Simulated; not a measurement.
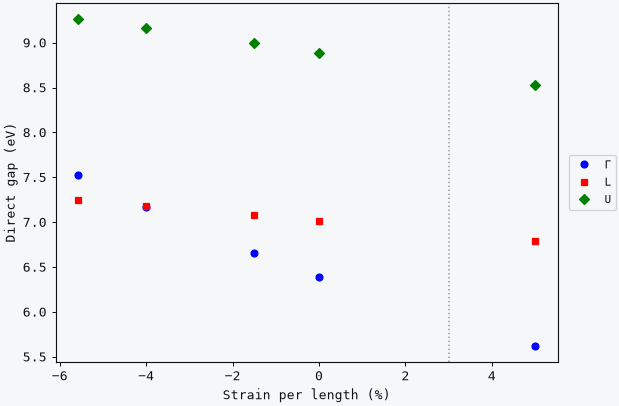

Direct gap at each named k point. The names follow the standardised cell of this lattice; in reduced coordinates of the cell that was run, L is (0.5, 0.5, 0.5) and U is (0.625, 0.25, 0.625). One run is left out (dotted line).

System: rocksalt LiCl, space group Fm-3m, 2 atoms in the primitive cell, relaxed with r2SCAN; unstrained, cubic a = 5.112 Å. All lengths are scaled by the strain listed; symmetry fixes the atoms. Points keep the names and reduced coordinates of the unstrained primitive cell. PBE, built-in PAW set, no spin polarisation, no spin-orbit coupling, 8×8×8 k mesh, 420 eV cutoff.

| strain | Γ (eV) | L (eV) | U (eV) |
| --- | --- | --- | --- |
| −5.57 % | 7.53 | 7.25 | 9.26 |
| −4 % | 7.17 | 7.18 | 9.16 |
| −1.5 % | 6.66 | 7.08 | 8.99 |
| 0 % | 6.39 | 7.01 | 8.89 |
| +5 % | 5.62 | 6.79 | 8.53 |

**What does the missing run, at +3 %, give?**

Fits through the other points give 5.90 eV at Γ (a parabola), 6.88 eV at L (a straight line) and 8.67 eV at U (a straight line). The run itself gives 5.90, 6.88 and 8.68 eV, within 0.01 eV of the estimates.

**How fast do these gaps move with strain?**

Straight lines through the points have slopes of −180 at Γ, −43 at L and −69 at U (meV for each 1 % of strain). The points bend away from straight lines by up to 0.07 eV, so these are means over the range.

The smallest gap over all k points computed is 6.90, 6.86, 6.66, 6.38, 5.90 and 5.62 eV in turn; it lies up to 0.35 eV under the lowest value plotted. LDA, GGA and most meta-GGA functionals understate gaps. X is left out: the lowest level there has a kink along the series, as when two levels cross.

Cost: 6 timed runs behind this (PBE single point; inputs of 2 atoms) took 0.39 to 3 s of wall time each (median 0.9 s), on 2 to 4 threads of Arm Neoverse V2 (where recorded). Some hosts were shared, so the times are rough. The program was a development build.
